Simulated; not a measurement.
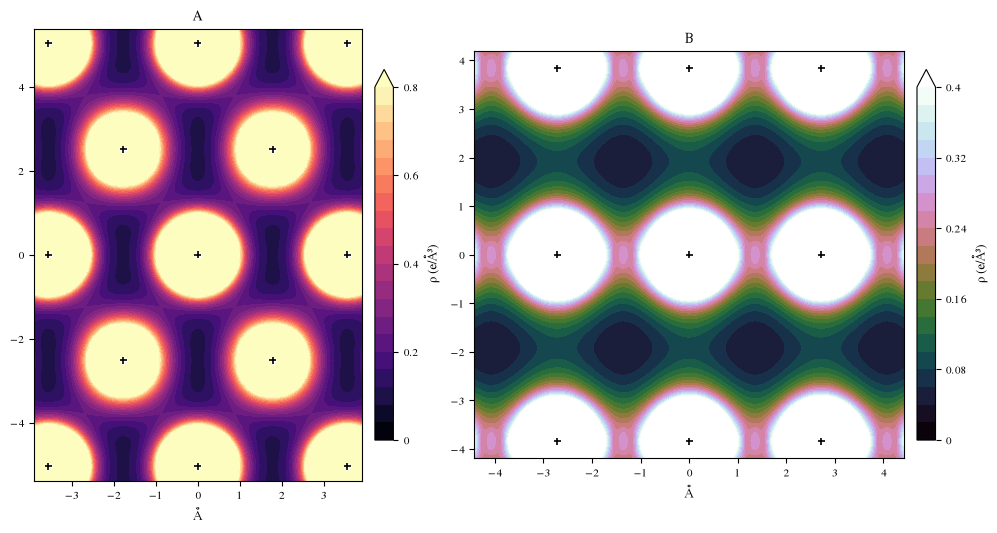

The valence electron density of 2 systems, each on a plane through atoms (crosses mark nuclei in the plane).

All numbers below come from Kohn-Sham DFT of a periodic cell, r2SCAN, built-in PAW.

System 1: Ga, the (110) plane of the conventional cell. Space group Pm-3m; a generated structure, not necessarily the stable one; computed pressure about −3 GPa in this cell.

System 2: TePt, the (011) plane of the conventional cell. Space group Pm-3m; a generated structure, not necessarily the stable one; built by placing these elements on a known structure type; computed pressure about −11 GPa in this cell.

```yaml
crystal:
  lattice:
    - [3.55919, 0.00000, 0.00000]
    - [0.00000, 3.55919, 0.00000]
    - [0.00000, 0.00000, 3.55919]
  atoms:
    - { symbol: Pt, position: [0.00000, 0.00000, 0.00000] }
    - { symbol: Te, position: [0.50000, 0.50000, 0.50000] }
```

Match each panel to its system.

Answer. Panel A is system 2, TePt: the plane holds Pt and Te. Te–Pt (3.08 Å): ρ at the midpoint is about 0.24 e/Å³. Panel B is system 1, Ga: the plane holds Ga. Ga–Ga (2.72 Å): ρ is about 0.28 e/Å³ halfway.

Run times: of two timed runs behind this (r2SCAN band structure), the shorter needed 1.7 s of wall time and the longer 4.9 s, on 2 threads of Arm Neoverse V2. Launch command: `dft run input.yaml --threads 2 --pin off --max-ram 5632MiB --backend cpu --events-out ev --progress --plain --runs-dir out`. The hosts were shared, and the program was a development build.
